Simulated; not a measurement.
System: Zn$_{2}$SeS, space group P-4m2, 4 atoms in the cell.

```cif
data_structure
_symmetry_space_group_name_H-M 'P-4m2'
_symmetry_Int_Tables_number 115
_cell_length_a 3.9511
_cell_length_b 3.9511
_cell_length_c 5.5881
_cell_angle_alpha 90.000
_cell_angle_beta 90.000
_cell_angle_gamma 90.000
_cell_volume 87.24
loop_
_atom_site_label
_atom_site_type_symbol
_atom_site_symmetry_multiplicity
_atom_site_Wyckoff_symbol
_atom_site_fract_x
_atom_site_fract_y
_atom_site_fract_z
_atom_site_occupancy
Zn1 Zn 2 g 0.50000 0.00000 0.73700 1
Se1 Se 1 b 0.50000 0.50000 0.00000 1
S1 S 1 d 0.00000 0.00000 0.50000 1
```

DFT PBE, scalar-relativistic, plane waves, PAW, no spin polarisation, 8×8×6 k mesh.

What Bader charges does it give?

The Bader charges are Zn +0.82 e, Se −0.75 e and S −0.88 e. Summed over the cell, Zn gives up most (1.6 e) and S takes most (0.9 e).

The structure is an invented one, so it need not be a known or stable phase.

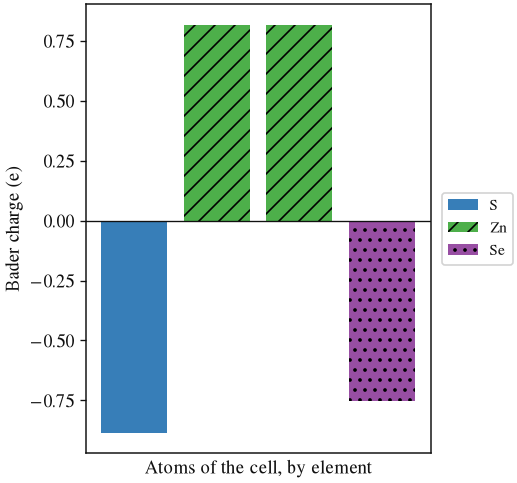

Bader charges of the atoms (positive: electrons lost).

Cost: the PBE single point behind this (4 atoms in its input) took 80 s on one thread of Intel Xeon Platinum 8488C (Sapphire Rapids), with a peak memory of 0.56 GiB. The host was shared with other jobs. The program was a development build.
